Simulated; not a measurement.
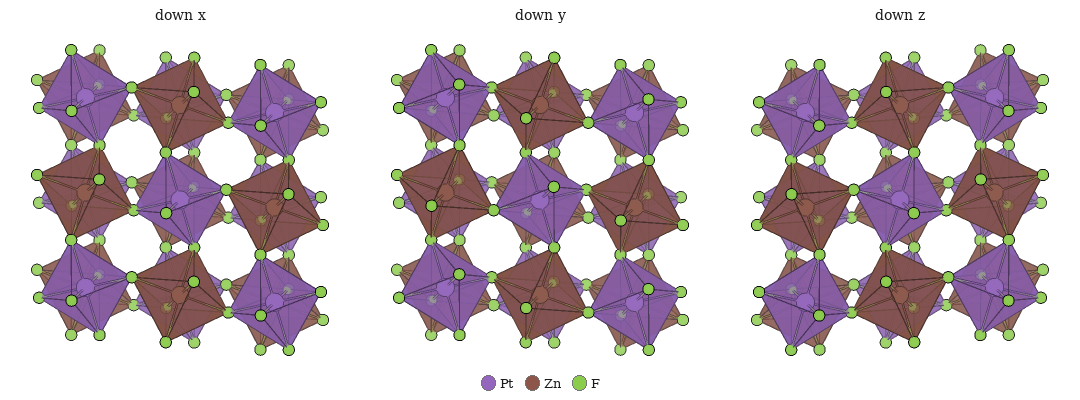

Blocks of 3 × 3 × 3 octahedra, seen down the three pseudocubic axes x, y and z (centre-to-centre directions).

The compound is ZnPtF₆, taken as the geometry relaxed with DFT, PAW plane waves, r2scan; the starting structure was generated, so it need not be a known form of this composition.

Which atoms centre the octahedra, which link them, and which fill the cavities?

Pt and Zn at the centres, F at the shared corners, nothing in the cavities: a perovskite-type framework of corner-sharing octahedra with the large cavities empty (ReO3 type).

Which views show in-phase and which out-of-phase tilting?

About x: out of phase, 15.7°; about y: out of phase, 15.7°; about z: out of phase, 15.7°. Glazer symbol a⁻a⁻a⁻ (angles are the components of the best-fitting rigid rotation, averaged over the octahedra).

What are the Pt–F–Zn angles?

Along x: 136.3°; along y: 136.3°; along z: 136.3°.

How are Pt and Zn ordered over the octahedra?

Pt and Zn are ordered in the rock-salt pattern: every octahedron is linked to six of the other kind.

The run behind this (8 atoms in its input) took 98 s on 2 threads of Arm Neoverse V1. Launch command: `dft run input.yaml --threads 2 --pin off --max-ram 3584MiB --backend cpu --events-out ev --progress --plain --runs-dir out`. The host was shared, and the program was a development build.
